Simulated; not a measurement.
**What a change does: band-structure calculation on AlN**

System: AlN (Cmcm, 4 atoms in the cell).
Method of the first run: DFT, r2SCAN, plane waves, PAW, no spin polarisation.

The structure was built on a prototype by a generator. The geometry comes from this level: r2SCAN (a point of a series of strains). Text and figures count atoms from 1; the logs count them from 0 in places.

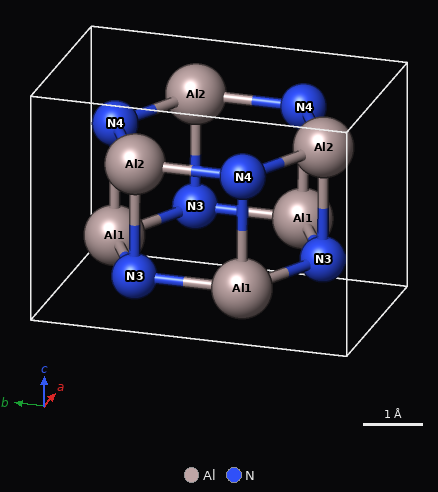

**Figure 1.** The structure (ball-and-stick view of the cell 2 times as large as that of the calculation, set on its symmetry axes, seen at an oblique angle; atoms are numbered from 1 in the order of the input). Near neighbours in the crystal (not all of them lie inside the picture): Al has 5 N at 1.94 to 2.07 Å; N has 5 Al at 1.94 to 2.07 Å.

### Input, the first run
```yaml
crystal:
  lattice:
    - [3.4727673865, 0.0, 0.0]
    - [-1.7363836932, 2.851255952, 0.0]
    - [0.0, 0.0, 4.1369586244]
  atoms:
    - { symbol: Al, position: [0.3309420899, 0.6618841798, 0.25] }
    - { symbol: Al, position: [0.6690579101, 0.3381158202, 0.75] }
    - { symbol: "N", position: [0.6714503822, 0.3429007644, 0.25] }
    - { symbol: "N", position: [0.3285496178, 0.6570992356, 0.75] }
kpoints:
  mp_grid: { grid: [12, 12, 6] }
  band_path:
    path:
      - [0.0, 0.0, 0.0]
      - [0.5, 0.0, 0.0]
      - [0.3333333333, 0.3333333333, 0.0]
      - [0.0, 0.0, 0.5]
      - [0.5, 0.0, 0.5]
      - [0.3333333333, 0.3333333333, 0.5]
    npoints: 1
hamiltonian:
  xc: r2scan
scf:
  occupations: { method: fixed }
  n_extra_bands: 5
output:
  forces: true
  stress: true
  eigenvalues: true
```

Launched with:
```bash
dft run input.yaml --threads 4 --pin off --max-ram 3686MiB --backend cpu --events-out ev --progress --plain --runs-dir out
```

Hardware: 4 threads of an x86-64 CPU, shared host.

### Output, shortened to warnings, some set-up lines, iterations and results (the first run)
```
Basis set: ecut = 500 eV, 1043 PW (Γ), exchange–correlation on 108×100×128 points (64 copies of the dense FFT grid, shifted against one another)
Symmetry: 8 space group operations
k-points: 172 of 864
Initial density: superposition of atomic densities (neutral atoms: chi_scale 0, normalization atom), corrected by the library's trained network
[...]
SCF iter   1: F=—  HF=-1856.235189 eV  |F-HF|=—  |Δ(HF+E_count)|=         —  Δρ=7.81e-3  dr2=2.76e-2  dr2_τ=2.87e-1  ethr=1.77e-3  ⟨swp⟩=5.3  Hψ=12009  notcnv=0  defer=497
SCF iter   2: F=—  HF=-1856.396329 eV  |F-HF|=—  |Δ(HF+E_count)|=   1.61e-1  Δρ=4.95e-3  dr2=4.30e-3  dr2_τ=5.42e-4  ethr=1.72e-4  ⟨swp⟩=2.9  Hψ=5573  notcnv=0  defer=509
SCF iter   3: F=—  HF=-1856.396974 eV  |F-HF|=—  |Δ(HF+E_count)|=   6.45e-4  Δρ=1.38e-3  dr2=4.43e-4  dr2_τ=7.44e-5  ethr=2.69e-5  ⟨swp⟩=3.0  Hψ=3738  notcnv=0  defer=516
SCF iter   4: F=—  HF=-1856.396987 eV  |F-HF|=—  |Δ(HF+E_count)|=   1.33e-5  Δρ=2.19e-4  dr2=2.11e-5  dr2_τ=1.48e-6  ethr=2.77e-6  ⟨swp⟩=2.5  Hψ=3553  notcnv=0  defer=516
SCF iter   5: F=—  HF=-1856.396983 eV  |F-HF|=—  |Δ(HF+E_count)|=   4.46e-6  Δρ=6.74e-5  dr2=1.93e-6  dr2_τ=1.31e-7  ethr=1.32e-7  ⟨swp⟩=2.0  Hψ=3292  notcnv=0  defer=202
SCF iter   6: F=—  HF=-1856.396984 eV  |F-HF|=—  |Δ(HF+E_count)|=   5.97e-7  Δρ=2.80e-5  dr2=3.48e-7  dr2_τ=7.24e-9  ethr=1.21e-8  ⟨swp⟩=2.9  Hψ=3462  notcnv=0  defer=201
SCF iter   7: F=-1856.396984 eV  HF=-1856.396984 eV  |F-HF|=4.35e-9  |Δ(HF+E_count)|=   5.49e-8  Δρ=5.13e-6  dr2=1.19e-8  dr2_τ=2.09e-10  ethr=6.25e-10  ⟨swp⟩=9.1  Hψ=13715  …
SCF 1 converged in 7 iterations: F = -1856.396984 eV  dr2 = 1.19e-8
NSCF: frozen V_eff on 6 k-points
SCF converged after 7 iterations
Free energy (F): -1856.396984 eV
Harris-Foulkes:  -1856.396984 eV  (|F-HF|=4.35e-9)
Internal energy: -1856.396984 eV  (E = F + TS)
E sigma→0 (E₀):  -1856.396984 eV
Fermi energy:    8.296499 eV
--- Per-component energies (eV) ---
  E_band       = 28.855811
  E_kinetic    = 319.828589
  E_local      = -442.384516  (includes V_loc(G=0)·N_el)
  E_nonlocal   = 106.255952
  E_hartree    = 158.247985
  E_xc         = -197.467578
  E_vxc        = -238.386221  (∫ρ·V_xc dr)
  E_paw        = -1203.811352  (= ΣΔE_a)
  E_vpaw       = -45.879632  (= ΣTr[D̂ρ^β])
  E_aug_tail   = 0.000034  (compensation charges beyond the density's cutoff)
  E_vtau       = 12.928018  (kinetic-family band-sum trace: ∫τ·v_τ [+ j·A + Jᵃ·Aᵃ] dr)
  E_ewald      = -596.886753
  E_core_change = -0.179345  (= ΣΔE_core)
  E_smearing   = -0.000000  (= −TS)
  E_closure    = 0.000000  (closes the sum)
  Σ components = -1856.396984   (vs F -1856.396984, Δ=0.00e0)
--- Forces (eV/Å), atoms counted from 1 ---
  atom   1  Al     0.00000000     0.00159627     0.00000000
  atom   2  Al    -0.00000000    -0.00159627     0.00000000
  atom   3  N      0.00000000     0.00239490     0.00000000
  atom   4  N     -0.00000000    -0.00239490     0.00000000
  max |Σ_I F_I| component: 0.00e0 eV/Å
--- Stress (GPa, compression-positive) ---
      -17.852149       0.000000       0.000000
        0.000000      -8.813168       0.000000
        0.000000       0.000000      -7.889351
  P = ⅓ Tr σ = -11.5182 GPa (-115.182 kbar)
```

The input of the second run differs as follows (lines with − go, lines with + come):
```diff
-  xc: r2scan
+  xc: pbe
-  occupations: { method: fixed }
+  occupations: { method: fermi_dirac, width: 0.02 }
```

What does this change do to the results?

The total energies belong to different methods, so their difference says nothing on which is more stable or more accurate. The gap on the mesh goes from 3.69 to 3.14 eV. The pressure goes from −11.52 to −6.20 GPa. The largest force goes from 0.002 to 0.025 eV/Å. The functional changes from r2SCAN to PBE. The SCF takes 6 iterations against 7. The default cutoff goes from 500 to 420 eV with the change. The plane waves at Γ go from 1043 to 789.

### Output, shortened to warnings, some set-up lines, iterations and results (the second run)
```
Basis set: ecut = 420 eV, 789 PW (Γ), exchange–correlation on 48×48×60 points (8 copies of the dense FFT grid, shifted against one another)
Symmetry: 8 space group operations
k-points: 172 of 864
Initial density: superposition of atomic densities (neutral atoms: chi_scale 0, normalization atom), corrected by the library's trained network
[...]
SCF iter   1: F=—  HF=-1847.986829 eV  |F-HF|=—  |Δ(HF+E_count)|=         —  Δρ=2.05e-3  dr2=1.29e-3  ethr=1.77e-3  ⟨swp⟩=6.4  Hψ=14903  notcnv=0
SCF iter   2: F=—  HF=-1847.986937 eV  |F-HF|=—  |Δ(HF+E_count)|=   1.08e-4  Δρ=7.19e-4  dr2=1.10e-4  ethr=8.04e-6  ⟨swp⟩=2.4  Hψ=5112  notcnv=0  defer=35
SCF iter   3: F=—  HF=-1847.987046 eV  |F-HF|=—  |Δ(HF+E_count)|=   1.09e-4  Δρ=1.79e-4  dr2=4.83e-6  ethr=6.88e-7  ⟨swp⟩=2.0  Hψ=3398  notcnv=0  defer=35
SCF iter   4: F=—  HF=-1847.986538 eV  |F-HF|=—  |Δ(HF+E_count)|=   5.08e-4  Δρ=1.46e-5  dr2=5.40e-8  ethr=6.25e-10  ⟨swp⟩=6.0  Hψ=12616  notcnv=0
SCF iter   5: F=-1847.986538 eV  HF=-1847.986538 eV  |F-HF|=7.12e-10  |Δ(HF+E_count)|=   4.11e-8  Δρ=2.13e-6  dr2=9.21e-10  ethr=3.37e-10  ⟨swp⟩=2.0  Hψ=3102  notcnv=0
SCF iter   6: F=-1847.986538 eV  HF=-1847.986538 eV  |F-HF|=2.14e-11  |Δ(HF+E_count)|=   1.04e-9  Δρ=4.63e-7  dr2=6.18e-11  ethr=5.76e-12  ⟨swp⟩=1.0  Hψ=6263  notcnv=0
SCF 1 converged in 6 iterations: F = -1847.986538 eV  dr2 = 6.18e-11
NSCF: frozen V_eff on 6 k-points
SCF converged after 6 iterations
Free energy (F): -1847.986538 eV
Harris-Foulkes:  -1847.986538 eV  (|F-HF|=2.14e-11)
Internal energy: -1847.986538 eV  (E = F + TS)
E sigma→0 (E₀):  -1847.986538 eV
Fermi energy:    10.051069 eV
--- Per-component energies (eV) ---
  E_band       = 36.547961
  E_kinetic    = 317.931596
  E_local      = -441.219696  (includes V_loc(G=0)·N_el)
  E_nonlocal   = 108.771541
  E_hartree    = 156.293978
  E_xc         = -203.598342
  E_vxc        = -216.004124  (∫ρ·V_xc dr)
  E_paw        = -1189.279055  (= ΣΔE_a)
  E_vpaw       = -45.519540  (= ΣTr[D̂ρ^β])
  E_aug_tail   = 0.000193  (compensation charges beyond the density's cutoff)
  E_ewald      = -596.886753
  E_smearing   = -0.000000  (= −TS)
  E_closure    = 0.000000  (closes the sum)
  Σ components = -1847.986538   (vs F -1847.986538, Δ=0.00e0)
--- Forces (eV/Å), atoms counted from 1 ---
  atom   1  Al    -0.00000000    -0.01954641     0.00000000
  atom   2  Al     0.00000000     0.01954641     0.00000000
  atom   3  N      0.00000000     0.02530750     0.00000000
  atom   4  N     -0.00000000    -0.02530750     0.00000000
  max |Σ_I F_I| component: 6.94e-18 eV/Å
--- Stress (GPa, compression-positive) ---
      -12.259095       0.000000       0.000000
        0.000000      -3.911187       0.000000
        0.000000       0.000000      -2.418255
  P = ⅓ Tr σ = -6.1962 GPa (-61.962 kbar)
```

### The two runs side by side

| quantity | the first run | the second run |
| --- | --- | --- |
| outcome | converged | converged |
| free energy per atom (eV) | −464.0992 | −461.9966 |
| gap on the mesh (eV) | 3.69 | 3.14 |
| pressure (GPa) | −11.52 | −6.20 |
| largest force (eV/Å) | 0.002 | 0.025 |
| SCF iterations | 7 | 6 |
| irreducible k-points | 172 | 172 |
| plane waves at Γ | 1043 | 789 |
| wall time (shared host) | 13 s | 6.1 s |
